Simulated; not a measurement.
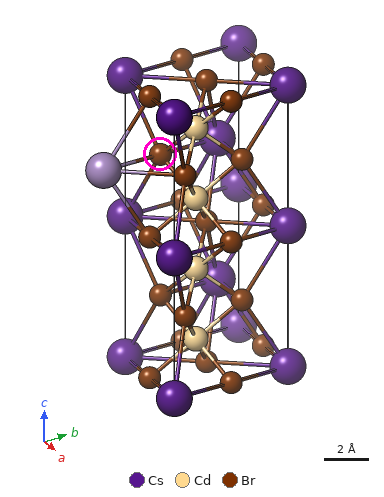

View slightly off an axis, drawn as a ball-and-stick model. One unit cell is framed, with atoms on its boundary repeated. The neighbours of the ringed atom that lie outside the box are added in fainter colours.

Sticks mark Br–Cd up to 3.43 Å, Br–Cs up to 4.73 Å (cut-off distances).

The composition is CsCdBr₃.

What are the neighbours of Cd?

Answer. Each Cd has six Br in an octahedral arrangement at about 2.8 Å.

Describe the circled atom and its bonds.

Answer. It is a bromine atom, bonded to four Cs and two Cd in a distorted octahedral arrangement (about 3.9 to 4.0 Å to Cs, 2.8 Å to Cd).

Does the bonding give isolated units, chains, sheets or a framework?

Answer. With all bonds counted the structure is a three-dimensional framework. Leaving out the bonds to Cs, what remains is CdBr3 chains along [001].

Origin of the cell: a measured structure from the Crystallography Open Database. Earlier steps of the study may have refined or changed the cell and positions. It was run through an electronic-structure code as a DFT input.

The run behind this (20 atoms in its input) took 9.3 min (wall time) on one thread of Arm Neoverse V2, with a peak memory of 1.7 GiB. Command: `dft run input.yaml --threads 1 --pin off --max-ram 3072MiB --backend cpu --events-out ev --progress --plain --runs-dir out`. The host was shared, so the time is rough. The program was a development build.
